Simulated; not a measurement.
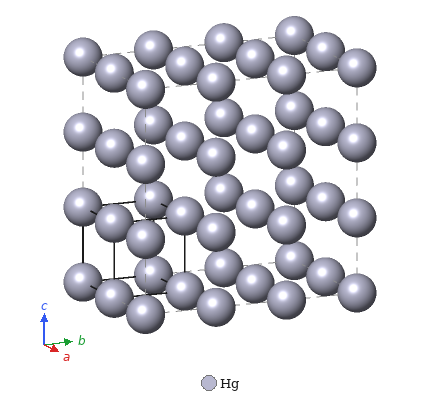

The structure; the drawing may span several cells.

Given this structure, the input geometry of an electronic-structure calculation (not necessarily at equilibrium); the starting structure was generated, so it need not be a known form of this composition, written in its standard cell:

```xyz
1
Lattice="2.9461 0.0000 0.0000 0.0000 2.9461 0.0000 0.0000 0.0000 2.9461" Properties=species:S:1:pos:R:3 pbc="T T T"
Hg    0.0000    0.0000    0.0000
```

What does the kinematic electron diffraction pattern along [110] look like at 200 kV (B = 0.8 Å²)?

Answer. The spots form a rectangular net whose two shortest vectors correspond to d = 2.95 Å and 2.08 Å, 90.0° apart. They are 0 0 1 and 1 -1 0. The pattern has symmetry 2mm. No reflection of this zone is absent.

Strongest reflections with d > 0.82 Å, one of each family (|F|² from tabulated Gaussian fits of the electron scattering factors, times a small damping for the curvature of the Ewald sphere):

| hkl | d (Å) | I (strongest = 100) |
| --- | --- | --- |
| 0 0 1 | 2.946 | 100 |
| 1 -1 0 | 2.083 | 62 |
| 1 -1 1 | 1.701 | 43 |
| 0 0 2 | 1.473 | 32 |
| 1 -1 2 | 1.203 | 19 |
| 2 -2 0 | 1.042 | 12 |

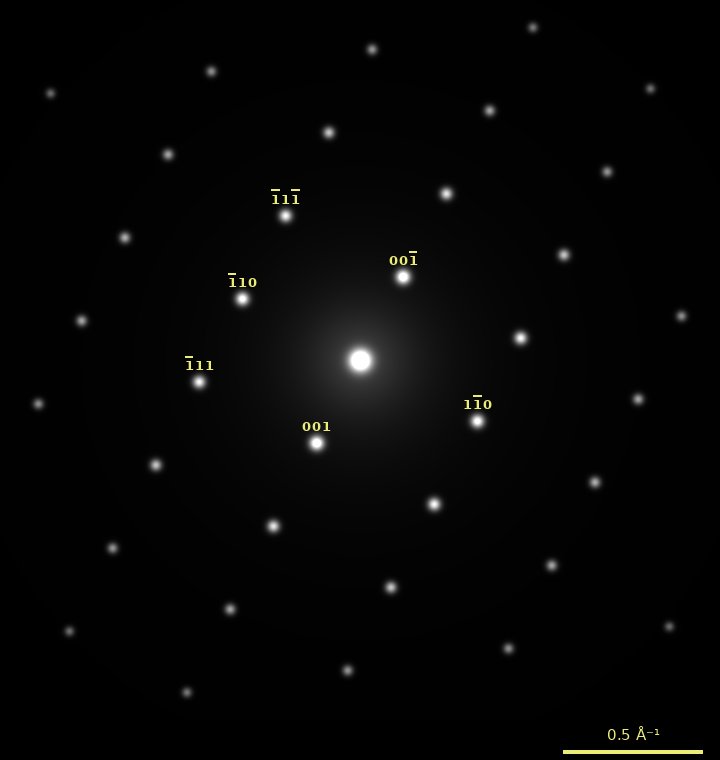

Calculated pattern, seen from the source side with [110] pointing towards the source.

Timing: the run behind this took 0.98 s (wall time) on 2 threads (processor not recorded). The program was a development build.
